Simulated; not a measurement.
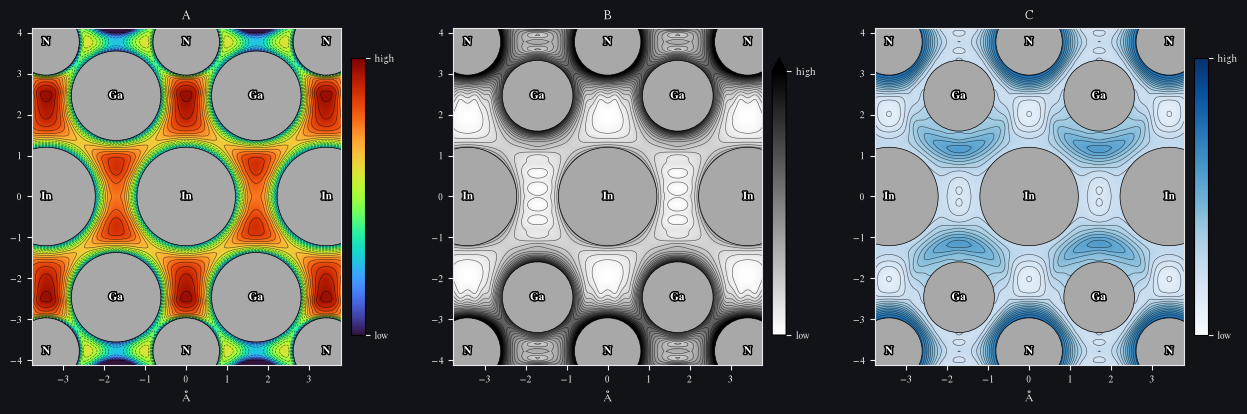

InGa2N3: 3 fields on the (001) plane of the conventional cell, with unlabelled colour scales. Grey discs cover the atomic cores.

Space group Pmmm; a structure generated by program, which may or may not match a known phase.

These are results of an electronic-structure code, DFT PBE, scalar-relativistic, plane waves, PAW, not measurements.

**Which field does each panel show? The fields are: electron localisation function, electrostatic potential energy of an electron and valence pseudo-density.**

Panel A: electrostatic potential energy of an electron (low next to the atoms, rising into the space between them). Panel B: valence pseudo-density. Panel C: electron localisation function. From the grid: Ga–N (2.16 Å): the density is about 0.48 e/Å³ at the midpoint; the ELF peaks at about 0.80 in the valence shell of N, 0.6 Å from its nucleus, and is about 0.35 at the midpoint. In–Ga (2.99 Å): ρ at the midpoint is about 0.19 e/Å³; the ELF is about 0.40 at the midpoint: no shared electron pair shows on this line.

Cost: the PBE cell relaxation behind this (6 atoms in its input) needed 8.5 min on one thread of Intel Xeon Platinum 8488C (Sapphire Rapids), with a peak memory of 0.97 GiB. The host was shared with other jobs. The program was a development build.
